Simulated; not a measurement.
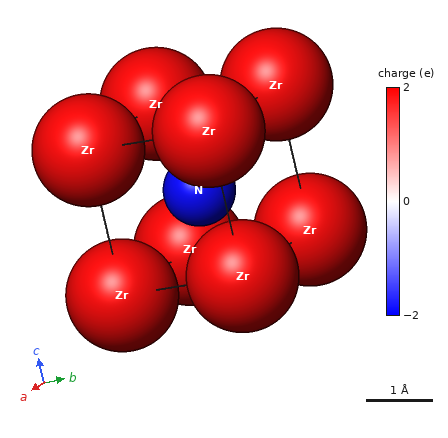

We look at a spheres-only model of the crystal slightly off an axis. The lines enclose the simulation cell; boundary atoms appear with their images. The atoms of this ZrN cell are coloured by their Bader charge.

Computational set-up: DFT, PAW plane waves, PBE, wavefunction cutoff 420 eV, k-grid 10×10×10, Methfessel-Paxton smearing of 0.12 eV, no spin polarisation. The pressure of the cell is 59 GPa.

**Give the charges by element.**

Most positive: Zr; most negative: N. Charges: about Zr +1.8 e; N -1.8 e.

Where the cell comes from: a generated cell, made by putting these elements into a known structure type (the compound may or may not exist in this form). No relaxation was applied. The program was used for an electronic-structure calculation on it.

At this level of theory the cell isn't at rest (compressed, at 59 GPa), so its distances can differ from those at equilibrium, the more so the softer the solid.

Time and hardware: the run behind this (2 atoms in its input, 3 SCF iterations) needed 9 s of wall time on one thread (processor not recorded). The program was a development build.
